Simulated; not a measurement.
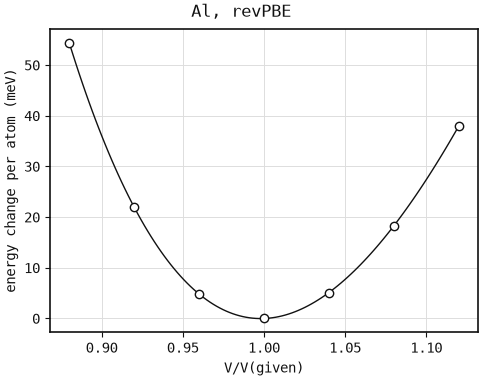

The figure shows the energy change per atom against V/V(given) for Al, space group Fd-3m (No. 227).

Cell as given: a = 4.303 Å, b = 4.303 Å, c = 4.303 Å, α = 60.00°, β = 60.00°, γ = 60.00°; 2 atoms.

Computed with an electronic-structure code: plane-wave DFT, scalar-relativistic PAW made under PBE with cores redone for the functional, no dispersion; the given relaxed cell is scaled uniformly, energy at zero smearing counts from the unscaled cell, pressure at the given Fermi-Dirac smearing is positive in compression. Level: revPBE, no spin polarisation.

- wave cutoff: 420 eV
- smearing width: 0.1 eV
- k mesh: 10×10×10

V(given) is 28.16 Å³/atom.

Give the values behind the plot as a table.

```csv
V/V(given),energy change per atom (meV)
0.88,54.39
0.92,21.95
0.96,4.82
1.00,0.00
1.04,5.11
1.08,18.28
1.12,37.98
```

Cost: 7 timed runs behind this (revPBE equation of state; inputs of 2 atoms) took 1.1 to 1.5 s of wall time each (median 1.4 s), on 2 threads (processor not recorded). The program was a development build.
